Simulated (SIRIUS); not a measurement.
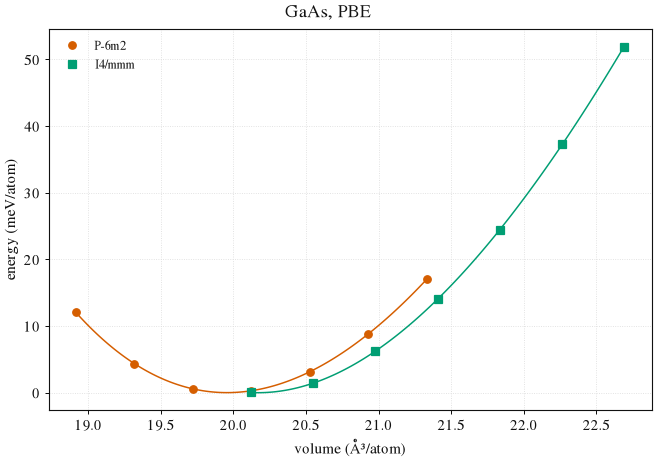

Energy against volume, with one curve for each structure, for GaAs. Each energy curve has its own zero, so the curves don't rank the structures.

Settings that differ: P-6m2: k mesh 9×9×8; I4/mmm: k mesh 10×10×10.

The fitted equilibrium volumes, smallest first, are P-6m2 19.956, I4/mmm 20.171 Å³/atom. The fitted bulk moduli, smallest first, are P-6m2 64.7, I4/mmm 66.9 GPa.

Calculation (SIRIUS 7.12.0): all-electron LAPW DFT, no spin polarisation; energies at scaled volumes of the given cell, shape and fractions fixed, counted from the fit's minimum, third-order Birch-Murnaghan fit. Level: PBE.

- occupations: Fermi–Dirac
- smearing width: 0.05 eV
- potentials: all electron FP LAPW

Keep in mind: the fit and the printed pressures may not fully agree, or the minimum may lie near the end of the range (I4/mmm); the atomic fractions, and in a volume scan the shape, are frozen while scaling, which makes layered, chain and framework solids too stiff.

Cost: of two timed runs behind this (PBE equation of state; inputs of 2 atoms), the shorter needed 6.6 min of wall time and the longer 11 min, on one thread of Arm Neoverse V1 or Arm Neoverse V2. The hosts were shared with other jobs.
